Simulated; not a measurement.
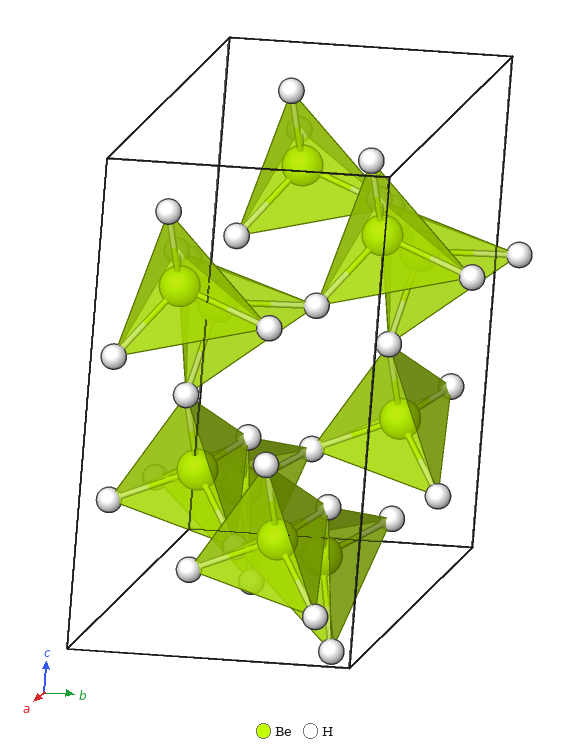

Structure drawing (polyhedral), viewed slightly off an axis. The outline marks the conventional unit cell. A few atoms beyond the faces are included.

BeH₂, space group Cc (No. 9), a = 6.989 Å, b = 4.209 Å, c = 7.105 Å, α = 90.00°, β = 108.68°, γ = 90.00°. Starting structure: a structure type filled with these elements by a generator (whether the compound takes this form wasn't checked). Earlier steps of the study may have refined or changed the cell and positions. A calculation with the program used it as input.

This one geometry was computed with an electronic-structure code (DFT, plane waves, PAW) at three levels of theory: PBE, PBEsol and r2SCAN.

How does the band gap change with the level of theory?

Answer. PBEsol: a gap of 4.94 eV, indirect; PBE: a gap of 5.19 eV, indirect; r2SCAN: a gap of 5.64 eV, indirect.

Collect the results in a table.

Answer.
| level | cutoff (eV) | k-mesh of the run's cell | gap (eV) | pressure (GPa) |
| --- | --- | --- | --- | --- |
| PBE | 420 | 6×6×4 | 5.19 | 0.0 |
| PBEsol | 420 | 6×6×4 | 4.94 | -0.7 |
| r2SCAN | 500 | 6×6×4 | 5.64 | -0.8 |

Gaps are taken on the k-mesh, the band path or extra points of each run.

Wall times with 12 atoms in the input: PBEsol single point, 77 s; PBE single point, 79 s; r2SCAN single point, 2.7 min. They ran on one thread of Arm Neoverse V1. This isn't a like-for-like benchmark. The hosts were shared with other jobs. The program was a development build.
